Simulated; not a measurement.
TiPt$_{3}$

The calculation's input:

```
crystal:
  lattice:
    - [3.897, 0.0, 0.0]
    - [0.0, 3.897, 0.0]
    - [0.0, 0.0, 3.897]
  atoms:
    - { symbol: Ti, position: [0.0, 0.0, 0.0] }
    - { symbol: Pt, position: [0.0, 0.5, 0.5] }
    - { symbol: Pt, position: [0.5, 0.0, 0.5] }
    - { symbol: Pt, position: [0.5, 0.5, 0.0] }
kpoints:
  mp_grid: { grid: [9, 9, 9] }
scf:
  occupations: { method: fermi_dirac, width: 0.05 }
hamiltonian:
  xc: pbe
  pseudopotentials: { kind: paw_fr }
output:
  forces: true
  stress: true
  populations: true
  efg: { quadrupole_moments_barn: { Ti: 0.247 }, contact_densities: true }
  write_density: true
  write_potential: true
  elf: true
  volumetric_format: npy
magnetization:
  noncollinear: true
  spin_orbit: true
```

Command:

```sh
dft run input.yaml --threads 1 --pin off --max-ram 3072MiB --backend cpu --events-out ev --progress --plain --runs-dir out
```

Below, planes, directions and counts refer to the conventional cell (a = 3.90 Å, b = 3.90 Å, c = 3.90 Å, α = 90.00°, β = 90.00°, γ = 90.00°).

Space group Pm-3m; computed pressure about 10 GPa in this cell.

These are results of DFT, PBE, plane-wave PAW, default files, with spin-orbit coupling, not measurements.

Question: Predict the valence pseudo-density and electron localisation function between the atoms.

Answer: Ti–Pt (2.76 Å): the density is about 0.32 e/Å³ at the midpoint, with its minimum of 0.28 e/Å³ about 1.2 Å from Ti; the ELF is about 0.30 at the midpoint.

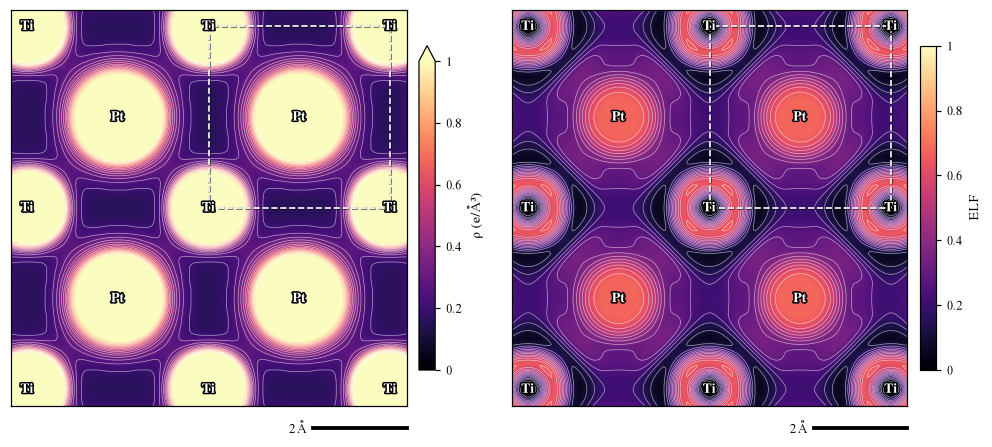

Computed valence pseudo-density and electron localisation function on the (001) plane of the conventional cell, in this order. 

Time and hardware: the run behind this (4 atoms in its input) took 71 s on one thread of Arm Neoverse V1, with a peak memory of 0.77 GiB. The host was shared with other jobs. The program was a development build.
